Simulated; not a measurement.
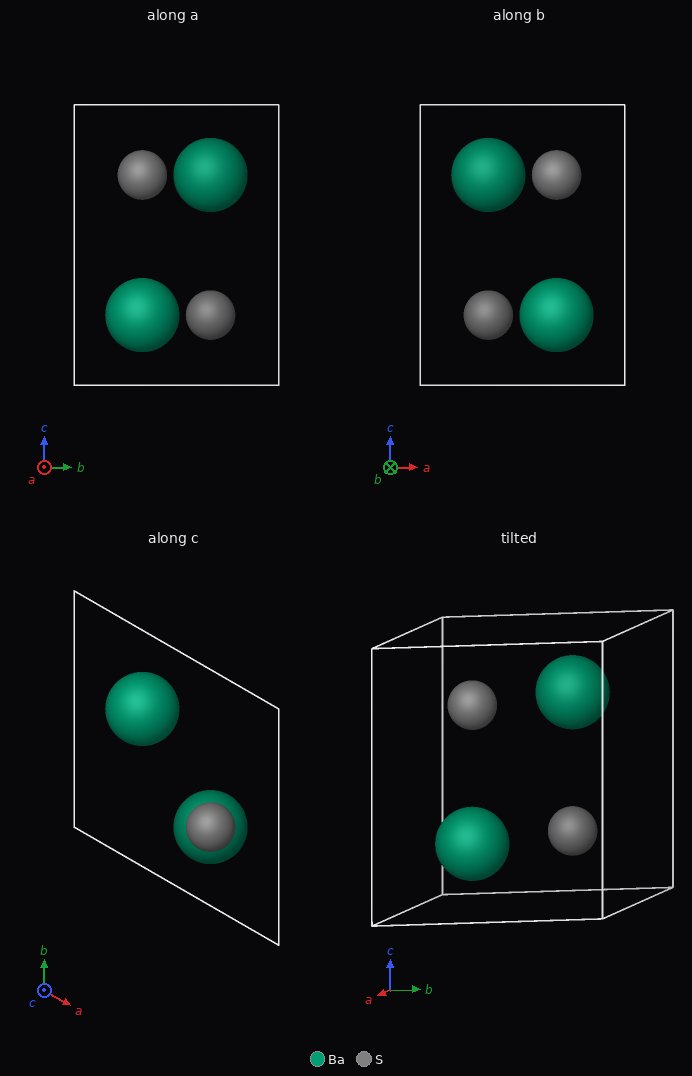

Structure drawing (spheres-only), viewed along the a axis, along the b axis, along the c axis and slightly off an axis. The frame is the conventional unit cell; atoms at its boundary are shown with their periodic copies.

Lattice parameters: a = 5.382 Å, b = 5.382 Å, c = 6.383 Å, α = 90.00°, β = 90.00°, γ = 120.00°.

Q: Express the structure as a table of Wyckoff sites.

A: Space group P6_3/mmc (No. 194).
| atom | site | x | y | z |
| --- | --- | --- | --- | --- |
| Ba | 2d | 0.3333 | 0.6667 | 0.7500 |
| S | 2c | 0.3333 | 0.6667 | 0.2500 |

Starting structure: a structure type filled with these elements by a generator (whether the compound takes this form wasn't checked). Earlier steps of the study may have refined or changed the cell and positions. The program was used for an electronic-structure calculation on it.

The PBE dynamics run behind this (4 atoms in its input) took 2.2 min (wall time) on 4 threads of Arm Neoverse N1, with a peak memory of 0.55 GiB. The host was shared with other jobs. The program was a development build.
